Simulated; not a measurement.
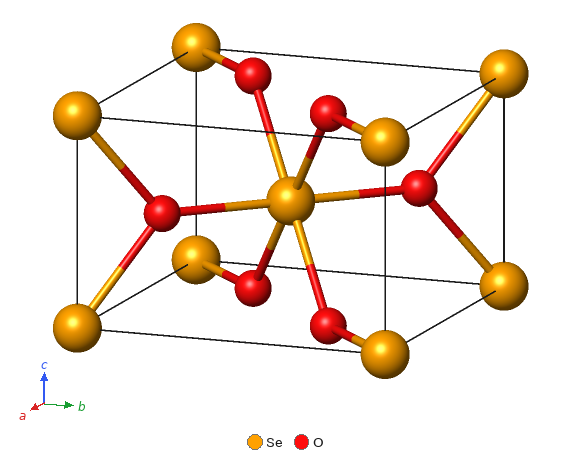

Drawn in the ball-and-stick manner and seen slightly off an axis. The edges of the conventional unit cell are marked.

SeO₂, space group P4_2/mnm (No. 136), a = 4.74 Å, b = 4.74 Å, c = 3.13 Å, α = 90.00°, β = 90.00°, γ = 90.00°.

Calculation details: DFT, r2SCAN+rVV10, plane waves, PAW; wavefunction cutoff 500 eV, Brillouin-zone sampling on a 6×6×10 mesh, Fermi-Dirac smearing of 0.03 eV, no spin polarisation.

What is the electronic character?

No gap: in this calculation bands cross the Fermi level.

Which way would the volume go on relaxing?

The computed pressure is 0.0 GPa, close to zero.

The structure was taken from a structure type filled with these elements by a generator (whether the compound takes this form wasn't checked). Earlier steps of the study may have refined or changed the cell and positions. It went into a calculation with the program.

The r2SCAN+rVV10 single point behind this (6 atoms in its input) took 9.4 s of wall time on 2 threads of AMD EPYC 7R13 (Zen 3), with a peak memory of 0.76 GiB. The host was shared, and the program was a development build.
